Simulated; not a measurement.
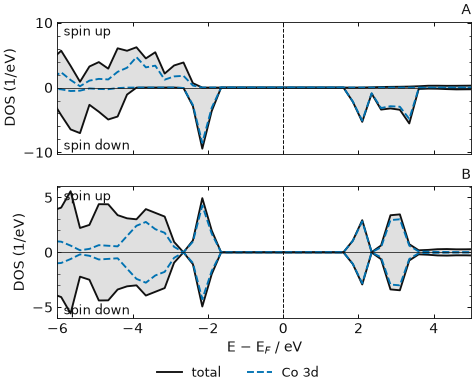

Spin-resolved densities of states of CoF2, space group P4_2/mnm, 6 atoms in the cell, a structure borrowed from another compound, in two magnetic states on the same cell (spin down negative; each from its own Fermi level). DFT with r2SCAN, PAW plane waves, Ueff = 2.18 eV on Co d, spin-polarised, 5×5×7 k mesh, 500 eV cutoff, Gaussian smearing of 0.059 eV.

Which panel is which state: ferromagnetic and antiferromagnetic?

Answer. A is ferromagnetic (net moment 6.0 μB, local moments 6.0 μB in all, gap 3.75 eV); B is antiferromagnetic (net moment 0.0 μB, local moments 5.9 μB in all, gap 3.84 eV). Unequal spin channels mark a net moment; equal ones mean that moments cancel or are absent.

Which of these states is lowest in energy?

Answer. The two lowest lie within 4 meV an atom, the antiferromagnetic one lower, which is too close to call at this level.

The structure was built from a prototype or by substitution, so it need not be a known phase.

Run times: of two timed runs behind this (inputs of 6 atoms), the shorter took 56 s of wall time and the longer 74 s, on one thread (processor not recorded). The program was a development build.
